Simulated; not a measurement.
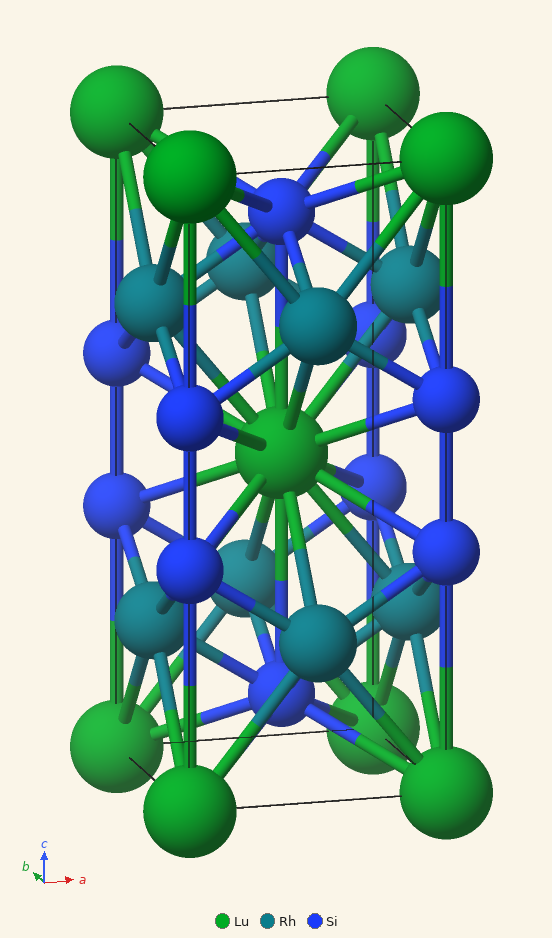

Drawn in the ball-and-stick manner and seen slightly off an axis. The edges of the conventional unit cell are marked.

LuSi₂Rh₂, ThCr₂Si₂ type, space group I4/mmm (No. 139), a = 4.031 Å, b = 4.031 Å, c = 9.912 Å, α = 90.00°, β = 90.00°, γ = 90.00°. The model was built from a structure type known for this compound. Earlier steps of the study, as a rule a relaxation of our own, may have changed the cell and positions, so they can lie some per cent off the listed ones. A calculation with the program used it as input.

This one geometry was computed with an electronic-structure code (DFT, plane waves, PAW) at four levels of theory: LDA, PBEsol, r2SCAN and PBE with spin-orbit coupling.

Which level gives the highest pressure at this volume, and what does that say about its equilibrium volume?

Answer. Highest: PBE with spin-orbit coupling (-0.1 GPa), which points to the largest equilibrium volume. Lowest, with the smallest volume: LDA (-9.4 GPa). Levels within 0.5 GPa of each other can't be told apart.

How does the band gap change with the level of theory?

Answer. All levels give a metal.

Collect the results in a table.

Answer.
| level | cutoff (eV) | k-mesh of the run's cell | gap (eV) | pressure (GPa) |
| --- | --- | --- | --- | --- |
| LDA | 420 | 10×10×10 | metal | -9.4 |
| PBEsol | 420 | 10×10×10 | metal | -5.4 |
| r2SCAN | 500 | 10×10×10 | metal | -3.2 |
| PBE with spin-orbit coupling | 420 | 10×10×10 | metal | -0.1 |

Gaps are taken on the k-mesh or band path of each run.

Wall time of the runs with 5 atoms in the input: LDA single point, 6.7 s; PBEsol single point, 7.1 s; r2SCAN single point, 17 s; PBE single point with spin-orbit coupling, 79 s. They ran on 4 threads of Arm Neoverse V2. Launch command: `dft run input.yaml --threads 4 --pin off --max-ram 7168MiB --backend cpu --events-out ev --progress --plain --runs-dir out`. Each time covers all that its run computed. The hosts were shared, so the times are rough. The program was a development build.
